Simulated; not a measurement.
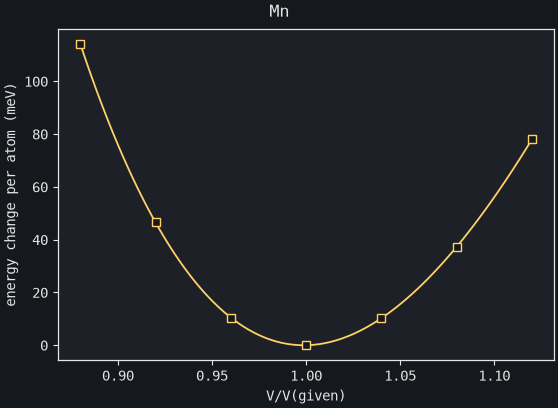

Plotted: energy change per atom against V/V(given) for Mn, space group Fd-3m (No. 227).

The given structure:
```yaml
crystal:
  lattice:
    - [0.00000, 2.50824, 2.50824]
    - [2.50824, 0.00000, 2.50824]
    - [2.50824, 2.50824, 0.00000]
  atoms:
    - { symbol: Mn, position: [0.12500, 0.12500, 0.12500] }
    - { symbol: Mn, position: [0.87500, 0.87500, 0.87500] }
```

Calculation: plane-wave DFT, scalar-relativistic PAW made under PBE with cores redone for the functional, no dispersion; the given relaxed cell is scaled uniformly, energy at zero smearing counts from the unscaled cell, pressure at the given Fermi-Dirac smearing is positive in compression. Level: BLYP, no spin polarisation.

- wave cutoff: 420 eV
- smearing width: 0.1 eV
- k mesh: 12×12×12

V(given) is 15.78 Å³/atom.

From this curve and the settings, what does the calculation give for the pressure at the same points?

The pressure falls from 21.82 GPa at V/V(given) 0.88 to −11.58 GPa at 1.12, and changes sign near 1.00.

```json
{"V/V(given)": "0.88", "pressure (GPa)": "21.82"}
{"V/V(given)": "0.92", "pressure (GPa)": "12.97"}
{"V/V(given)": "0.96", "pressure (GPa)": "5.81"}
{"V/V(given)": "1.00", "pressure (GPa)": "0.01"}
{"V/V(given)": "1.04", "pressure (GPa)": "-4.70"}
{"V/V(given)": "1.08", "pressure (GPa)": "-8.50"}
{"V/V(given)": "1.12", "pressure (GPa)": "-11.58"}
```

Keep in mind: held non-magnetic: a magnetic state may lie lower.

Timing: 7 timed runs behind this (BLYP equation of state; inputs of 2 atoms) took 1.4 to 2.3 s of wall time each (median 1.4 s), on 2 threads (processor not recorded). The program was a development build.
